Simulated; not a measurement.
H$_{2}$CO: several calculations on one system

### Relaxation

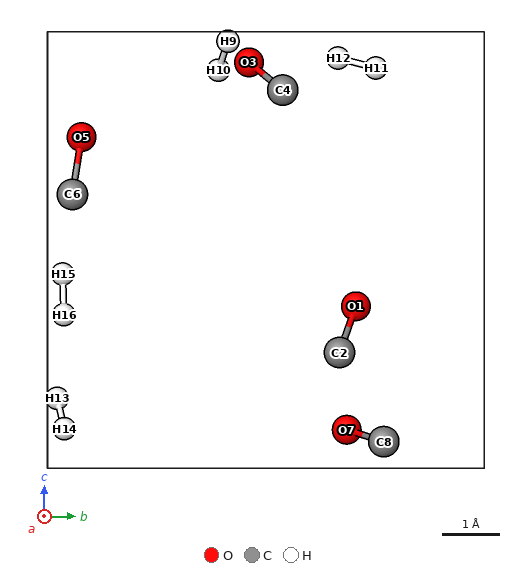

An amorphous cell of composition H₂CO, before the relaxation. A ball-and-stick model of the cell of the calculation, seen along the a axis.

The cell holds 4 CO + 4 H2. The run prepares the start of a later molecular dynamics calculation, from a guessed geometry.

Level of theory: DFT r2SCAN-D3(BJ), scalar-relativistic, plane waves, PAW.

The input:
```yaml
accuracy: low
crystal:
  lattice:
    - [7.705994, 0.0, 0.0]
    - [0.0, 7.705994, 0.0]
    - [0.0, 0.0, 7.705994]
  atoms:
    - { symbol: O, position: [0.5336302, 0.7064452, 0.3712398] }
    - { symbol: C, position: [0.6318949, 0.6687479, 0.2653763] }
    - { symbol: O, position: [0.2515877, 0.461609, 0.929878] }
    - { symbol: C, position: [0.3625184, 0.5387925, 0.8664653] }
    - { symbol: O, position: [0.2615029, 0.0779456, 0.7588859] }
    - { symbol: C, position: [0.3290076, 0.0570809, 0.6273873] }
    - { symbol: O, position: [0.0589699, 0.6853564, 0.0885156] }
    - { symbol: C, position: [0.1787152, 0.770223, 0.0612613] }
    - { symbol: H, position: [0.7726028, 0.4134026, 0.9784251] }
    - { symbol: H, position: [0.7072085, 0.3915116, 0.9121267] }
    - { symbol: H, position: [0.7249122, 0.7519201, 0.9171169] }
    - { symbol: H, position: [0.6916996, 0.6651449, 0.9398783] }
    - { symbol: H, position: [0.0324795, 0.0221331, 0.1605732] }
    - { symbol: H, position: [0.0960439, 0.0384524, 0.0909719] }
    - { symbol: H, position: [0.9124109, 0.0347045, 0.4452441] }
    - { symbol: H, position: [0.9334471, 0.0373564, 0.3519621] }
basis:
  ecutwfc: 500.0
kpoints:
  mp_grid: { grid: [1, 1, 1] }
hamiltonian:
  xc: r2scan
  dispersion: d3bj
scf:
  occupations: { method: fermi_dirac, width: 0.05 }
  lower_state_search: "off"
relax:
  f_tol: 0.3
  max_steps: 15
  adjacent_minimum: "off"
```

Command:
```bash
dft run input.yaml --threads 1 --pin off --max-ram 3072MiB --backend cpu --events-out ev --progress --plain --runs-dir out
```

**What does the optimiser find from here?**

H13 moves most: 1.01 Å roughly along [0 3 −1]. By element the largest moves are H 1.01 Å, O 0.71 Å, C 0.67 Å. The cell doesn't change. Near-neighbour distances that change, for instance: O1–C2 1.150 → 1.126 Å, H11–H12 0.737 → 0.742 Å. After 6 accepted moves (7 points after the start) the energy has fallen by 0.889 eV per cell of the calculation. The largest force component left free by the constraints goes from 2.3 to 0.16 eV/Å. 1 step only repeated the SCF at the same geometry. The run took 2.6 min on 1 thread of Arm Neoverse V1 (shared host), peak memory 0.82 GiB.

Step by step:

```tsv
step	E − E(0), meV/atom	largest force component, eV/Å	note
0	0.00	2.3421	
1	-27.39	0.7738	
2	-39.85	1.0001	
3	-45.52	1.7718	
4	-51.00	0.8398	
5	-51.32	1.5280	
6	-55.54	0.1588	
7	-55.54	0.1592	same geometry, SCF repeated
```

Final geometry:

```xyz
16
Lattice="7.7060 0.0000 0.0000 0.0000 7.7060 0.0000 0.0000 0.0000 7.7060" Properties=species:S:1:pos:R:3 pbc="T T T"
O     3.8898    5.4854    3.0770
C     4.6199    4.9100    2.4420
O     2.4222    3.1636    6.8747
C     2.8408    3.8519    6.0842
O     2.0135    7.6784    5.5236
C     2.7939    0.3503    4.8032
O     0.4310    5.1038    1.2667
C     1.2794    5.7578    0.9145
H     6.0257    2.9713    7.4856
H     5.6270    2.7274    6.9078
H     5.5929    6.4065    6.8215
H     5.4060    5.7170    7.0230
H     0.1279    1.1185    0.9253
H     0.7231    1.1052    0.4806
H     6.8337    0.0151    3.8181
H     7.0035    0.0518    3.0975
```

After the run, drawn alike:

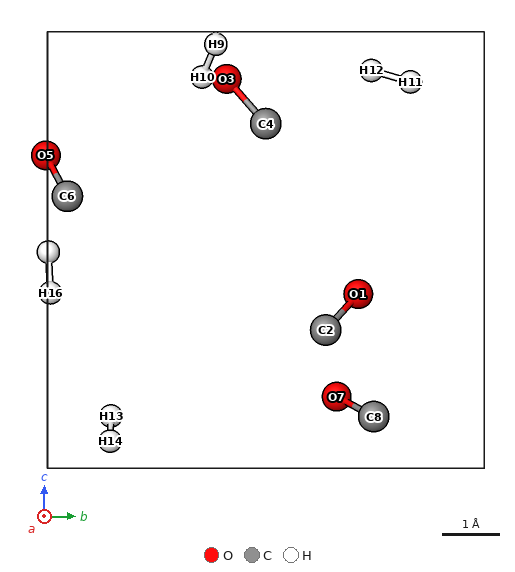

Limits of the set-up: the program's low-accuracy preset was used; the periodic images lie only 7.7 Å apart, so the values are limited by the cell's size.

### Dynamics

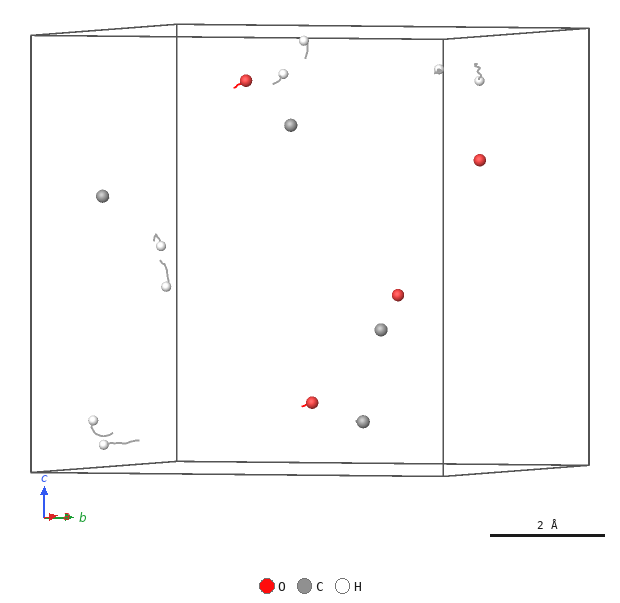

A Born-Oppenheimer molecular dynamics run of a periodic cell with 4 CO + 4 H2 at 0.436 g/cm³, 30 fs long. Lines trace each atom's path, in the colour of its element; spheres stand at the starting positions. Seen from a free direction in the simulation cell.

Method: DFT r2SCAN-D3(BJ), scalar-relativistic, plane waves, PAW. Set-up: plane-wave cutoff 500 eV; k-point mesh 1 × 1 × 1; Fermi-Dirac smearing 0.05 eV; low-accuracy preset; Langevin thermostat (NVT); set temperature 300 K; time step 0.5 fs; friction 0.02 per fs.

Input
```yaml
accuracy: low
crystal:
  lattice:
    - [7.705994, 0.0, 0.0]
    - [0.0, 7.705994, 0.0]
    - [0.0, 0.0, 7.705994]
  atoms:
    - { symbol: O, position: [0.50477, 0.71183729, 0.39929782] }
    - { symbol: C, position: [0.59951567, 0.63716578, 0.31690108] }
    - { symbol: O, position: [0.31433241, 0.41054145, 0.89211905] }
    - { symbol: C, position: [0.36864755, 0.4998514, 0.78954576] }
    - { symbol: O, position: [0.2612931, -0.00357571, 0.71679781] }
    - { symbol: C, position: [0.3625628, 0.04546087, 0.62330347] }
    - { symbol: O, position: [0.05593465, 0.66232112, 0.16437616] }
    - { symbol: C, position: [0.16602099, 0.74718977, 0.11867902] }
    - { symbol: H, position: [0.78194903, 0.38558877, 0.97140155] }
    - { symbol: H, position: [0.73021376, 0.35393715, 0.89642383] }
    - { symbol: H, position: [0.725782, 0.83136845, 0.88521807] }
    - { symbol: H, position: [0.7015353, 0.74189193, 0.91136832] }
    - { symbol: H, position: [0.01660173, 0.14514736, 0.12007058] }
    - { symbol: H, position: [0.09383333, 0.14341656, 0.06236565] }
    - { symbol: H, position: [0.88679741, 0.0019574, 0.49547399] }
    - { symbol: H, position: [0.90884158, 0.00672652, 0.40196561] }
basis:
  ecutwfc: 500.0
kpoints:
  mp_grid: { grid: [1, 1, 1] }
hamiltonian:
  xc: r2scan
  dispersion: d3bj
scf:
  occupations: { method: fermi_dirac, width: 0.05 }
  lower_state_search: "off"
md:
  timestep: 0.5
  n_steps: 60
  ensemble: nvt_langevin
  temperature: 300.0
  initial_velocities: maxwell_boltzmann
  seed: 921946
  friction: 0.02
```

Run as
```bash
dft run input.yaml --threads 1 --pin off --max-ram 3072MiB --backend cpu --events-out ev --progress --plain --runs-dir out
```

Q: How do the atoms move?

A: Root-mean-square distances from the starting positions over the second half, with the common drift of all atoms taken out: H 0.46 Å, O 0.15 Å, C 0.14 Å. The heavy atoms stay within a fraction of a molecule's size of their starting places; so short a run doesn't tell a liquid from a solid.

Limits of the set-up: the program's low-accuracy preset was used; the periodic images lie only 7.7 Å apart, so the values are limited by the cell's size.

### Dynamics

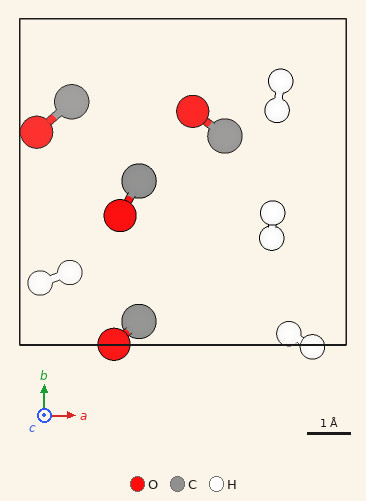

Starting frame of a dynamics run of a periodic cell with 4 CO + 4 H2 at 0.436 g/cm³. It starts from the last geometry of an earlier run, with fresh velocities. A ball-and-stick model of the simulation cell, seen along the c axis.

Theory: DFT r2SCAN-D3(BJ), scalar-relativistic, plane waves, PAW.

Input
```yaml
accuracy: low
crystal:
  lattice:
    - [7.705994, 0.0, 0.0]
    - [0.0, 7.705994, 0.0]
    - [0.0, 0.0, 7.705994]
  atoms:
    - { symbol: O, position: [0.52585266, 0.71233695, 0.39525857] }
    - { symbol: C, position: [0.62449606, 0.63669009, 0.32422098] }
    - { symbol: O, position: [0.30327398, 0.39260715, 0.88031709] }
    - { symbol: C, position: [0.36133525, 0.49866572, 0.79779403] }
    - { symbol: O, position: [0.28445604, -0.0019472, 0.72887635] }
    - { symbol: C, position: [0.3608771, 0.06809546, 0.62484417] }
    - { symbol: O, position: [0.0474136, 0.64832751, 0.1604953] }
    - { symbol: C, position: [0.15478129, 0.74169031, 0.1260648] }
    - { symbol: H, position: [0.77097411, 0.40061851, 0.93486908] }
    - { symbol: H, position: [0.76809675, 0.32355472, 0.87662438] }
    - { symbol: H, position: [0.79563542, 0.80468446, 0.92657703] }
    - { symbol: H, position: [0.78453487, 0.71522899, 0.90405104] }
    - { symbol: H, position: [0.05781893, 0.18591952, 0.09553677] }
    - { symbol: H, position: [0.14901396, 0.21817412, 0.0754531] }
    - { symbol: H, position: [0.89279289, -0.00983301, 0.51070476] }
    - { symbol: H, position: [0.82077367, 0.03062003, 0.46935585] }
basis:
  ecutwfc: 500.0
kpoints:
  mp_grid: { grid: [1, 1, 1] }
hamiltonian:
  xc: r2scan
  dispersion: d3bj
scf:
  occupations: { method: fermi_dirac, width: 0.05 }
  lower_state_search: "off"
md:
  timestep: 0.75
  n_steps: 80
  ensemble: nvt_langevin
  temperature: 300.0
  initial_velocities: maxwell_boltzmann
  seed: 356947
  friction: 0.005
```

Command:
```bash
dft run input.yaml --threads 1 --pin off --max-ram 3072MiB --backend cpu --events-out ev --progress --plain --runs-dir out
```

**Predict how the run goes.**

The mean temperature in the second half is 354 K (standard deviation 14 K). The potential energy in the second half lies on average 2.8 meV per atom above the first frame. In the second half of the run the atoms are, in the root-mean-square, this far from where they began (common drift taken out): H 0.80 Å, O 0.39 Å, C 0.36 Å. The heavy atoms stay within a fraction of a molecule's size of their starting places, while the hydrogen atoms travel further, as molecules turn; so short a run doesn't tell a liquid from a solid.

Along the run (each row but the first and the last is the mean over the interval that it begins):

```tsv
time (fs)	potential energy (meV/atom)	T (K)
0.0	0.0	281
6.0	1.5	304
12.0	1.8	332
18.0	2.4	362
24.0	2.3	350
30.0	2.6	349
36.0	3.2	341
42.0	2.3	345
48.0	2.6	368
54.0	3.2	365
60.0	5.9	368
```

The paths of the atoms:

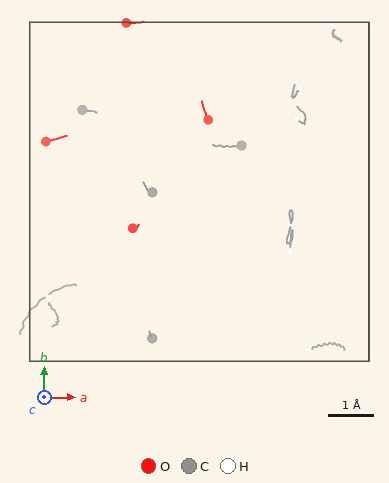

Limits of the set-up: the program's low-accuracy preset was used; the periodic images lie only 7.7 Å apart, so the values are limited by the cell's size.

Cost: 22 min on 1 thread of Arm Neoverse V1, with other jobs on the host, peak memory 0.84 GiB.
